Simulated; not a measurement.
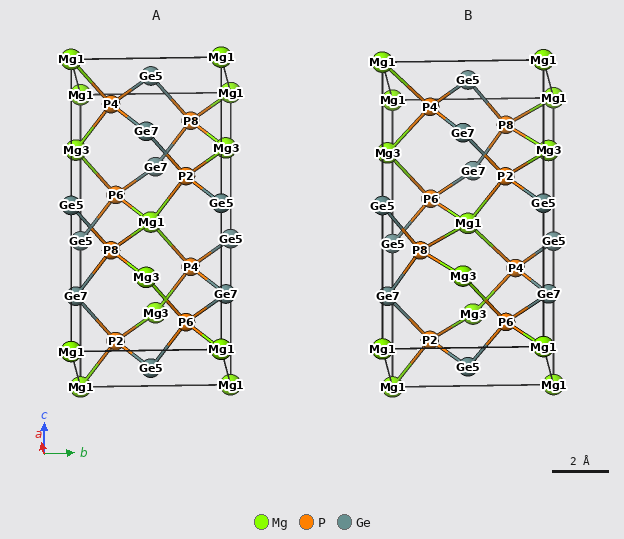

Two geometries of crystalline MgGeP₂ (a generated structure, set up in I-42d), drawn at one scale. One is the start of a relaxation, the other its converged end. Style: ball-and-stick. Shown: the conventional cell (2 times the calculation's cell), from a free direction. Lengths and directions refer to the drawn axes.

All numbers below come from DFT, PBEsol, plane waves, PAW. Settings: plane-wave cutoff 420 eV; k-point mesh 6 × 6 × 6; occupations fermi dirac; smearing width 0.03 eV; no spin polarisation; cell and atoms relaxed; force threshold 0.01 eV/Å; at most 120 steps.

> Which one is relaxed?

Structure B is the relaxed one. The energy falls by 149 meV per atom in 6 accepted moves (8 points after the start). The largest force component goes from 1.7 to under 0.0001 eV/Å. Pressure: 10.66 GPa at the start and 0.01 GPa at the end. At 2 points the geometry stayed and the basis and grid were re-selected for the new cell (energy shift of 1.2 meV per atom at most each time). The largest moves relative to the cell, 0.17 Å, are those of P2, P4, P6 and P8. P2 goes along +a. Mg and Ge stay in place. The drawn cell changes as follows: a = b 5.375 → 5.768 Å (+7.3 %), c 10.749 → 10.551 Å (−1.8 %); the volume changes by +13.0 %. Among the contacts that change: Mg1–P2 2.327 → 2.535 Å. Among the angles between lasting bonds that change: Mg1–P6–Mg3 109.5° → 100.8°, P2–Mg1–P6 109.5° → 117.3°, Ge5–P6–Ge7 109.5° → 114.0°. The space group stays I-42d (No. 122). The run took 50 s on 4 threads of Arm Neoverse V1, with other jobs on the host, peak memory 0.6 GiB.
